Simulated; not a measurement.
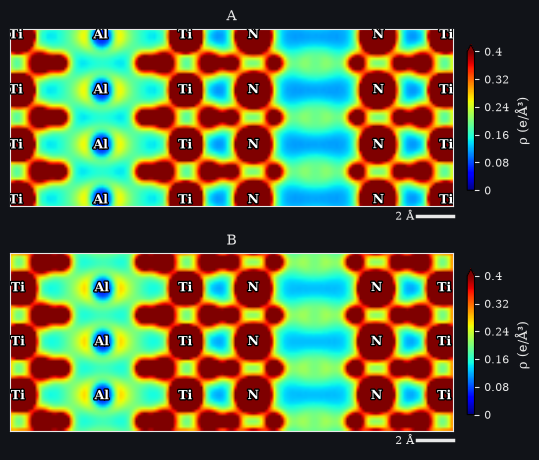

Ti4AlN3. The valence charge density (pseudo) of two cells that differ in size and shape, on the (11̄0) plane of each (indices in the axes of the calculation cell), at one length scale and on one colour scale; one has 11.4 and the other 12.0 Å³ an atom.

Theory: DFT, PBE, plane-wave PAW, default files, scalar-relativistic.

In a PAW calculation such maps are meaningful between the atoms, not at the nuclei.

The larger cell:

```yaml
crystal:
  lattice:
    - [3.04966, 0.00000, 0.00000]
    - [-1.52483, 2.64108, 0.00000]
    - [0.00000, 0.00000, 23.85486]
  atoms:
    - { symbol: Ti, position: [0.00000, 0.00000, 0.15247] }
    - { symbol: Ti, position: [0.00000, 0.00000, 0.65247] }
    - { symbol: Ti, position: [0.00000, 0.00000, 0.34753] }
    - { symbol: Ti, position: [0.00000, 0.00000, 0.84753] }
    - { symbol: Ti, position: [0.33333, 0.66667, 0.05332] }
    - { symbol: Ti, position: [0.66667, 0.33333, 0.55332] }
    - { symbol: Ti, position: [0.33333, 0.66667, 0.44668] }
    - { symbol: Ti, position: [0.66667, 0.33333, 0.94668] }
    - { symbol: Al, position: [0.33333, 0.66667, 0.25000] }
    - { symbol: Al, position: [0.66667, 0.33333, 0.75000] }
    - { symbol: N, position: [0.00000, 0.00000, 0.00000] }
    - { symbol: N, position: [0.00000, 0.00000, 0.50000] }
    - { symbol: N, position: [0.66667, 0.33333, 0.10466] }
    - { symbol: N, position: [0.33333, 0.66667, 0.60466] }
    - { symbol: N, position: [0.66667, 0.33333, 0.39534] }
    - { symbol: N, position: [0.33333, 0.66667, 0.89534] }
```

The smaller cell: a = 2.991 Å, b = 2.991 Å, c = 23.630 Å, α = 90.00°, β = 90.00°, γ = 120.00°.

**Which is the denser cell? Describe the effect of the change.**

Panel B is the smaller cell, by 5 % in volume. From the larger cell to the smaller, the shortest Al–Al contact goes from 3.05 to 2.99 Å, and the density at its midpoint from 0.16 to 0.17 e/Å³; the pressure goes from −9 to −1.0 GPa.

Of two timed runs behind this (inputs of 16 atoms), the shorter took 33 s of wall time and the longer 52 s, on 4 threads of Intel Xeon Platinum 8259CL (Skylake/Cascade Lake). Launch command: `dft run input.yaml --threads 4 --pin off --max-ram 8192MiB --backend cpu --events-out ev --progress --plain --runs-dir out`. The hosts were shared with other jobs. The program was a development build.
